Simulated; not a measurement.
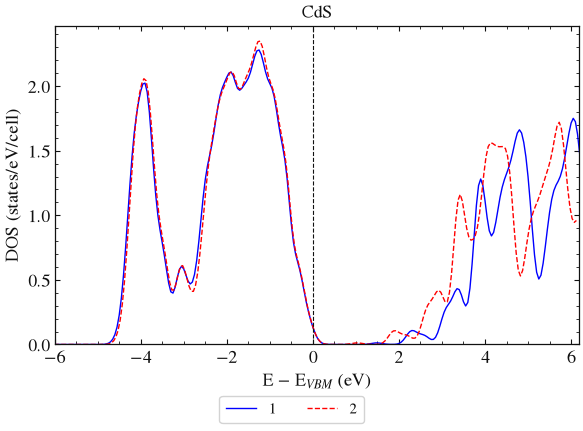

Total densities of states of CdS, space group I-4m2 (No. 119), 2 atoms in the cell, zincblende type, epitaxial (xy) strain −3.5%, by two methods on the same cell. The curves are built from the levels of the k mesh with Gaussians 0.3 eV wide, which also blur the band edges. Each is counted from its own valence-band top.

Q: Which curve is which? The methods: r2SCAN, PBE.

A: 1 is r2SCAN; 2 is PBE. r2SCAN gives a gap of 1.48 eV and PBE gives a gap of 1.03 eV.

Settings. r2SCAN: DFT, r2SCAN, plane waves, PAW, no spin polarisation, 8×8×8 k mesh, 500 eV cutoff. PBE: DFT, PBE, plane waves, PAW, no spin polarisation, 8×8×8 k mesh, 420 eV cutoff.

Time and hardware: of two timed runs behind this (inputs of 2 atoms), the shorter needed 1.4 s of wall time and the longer 3.5 s, on 4 threads of Arm Neoverse V2. The hosts were shared with other jobs. The program was a development build.
